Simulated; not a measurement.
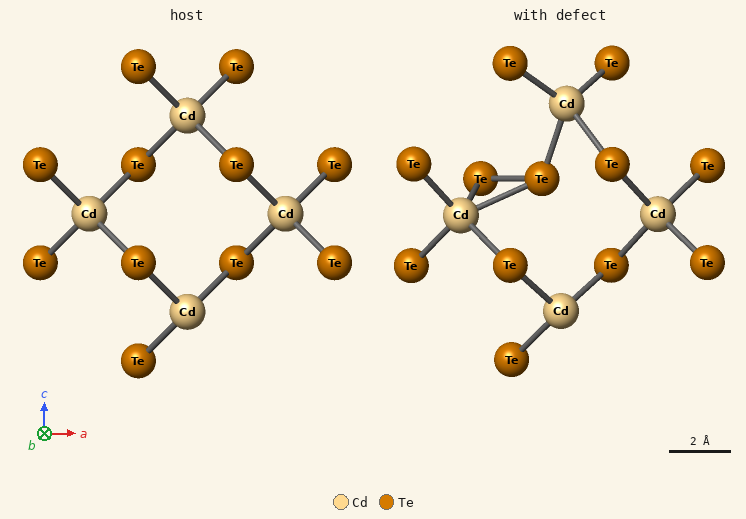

Left: perfect CdTe. Right: the same region with one point defect, after relaxing the atoms in a supercell of 64 sites. Style: ball-and-stick. Shown: the atoms within 6.0 Å of one point, in a slice 5.0 Å thick across the line of sight, along the b axis.

Level of theory: DFT, PBEsol, PAW, plane waves. Set-up: plane-wave cutoff 420 eV; k-point mesh 1 × 1 × 1; mesh shifted by (0.25, 0.25, 0.25); no spin polarisation. Fermi-Dirac smearing of 0.01 eV. The axes drawn are those of the host's conventional cell.

### Which defect is it?

An extra tellurium atom is put between the host's atoms (an interstitial).

The charge state of the cell is 0.

### How does the lattice respond?

The Te atom starts with 4 Te at 2.81 Å, 6 Cd at 3.24 to 3.25 Å around its place and ends with 3 Cd at 2.73 to 3.01 Å, 1 Te at 2.86 Å. Of the host's atoms, a tellurium atom moves furthest from its site, by 1.50 Å. The Te atom itself moves 1.46 Å from where it was put.

The run behind this (65 atoms in its input, 3 SCF iterations) took 52 s (wall time) on one NVIDIA GB300 GPU, with 8 threads of Arm Neoverse V2. The machine was shared with other jobs. The program was a development build.
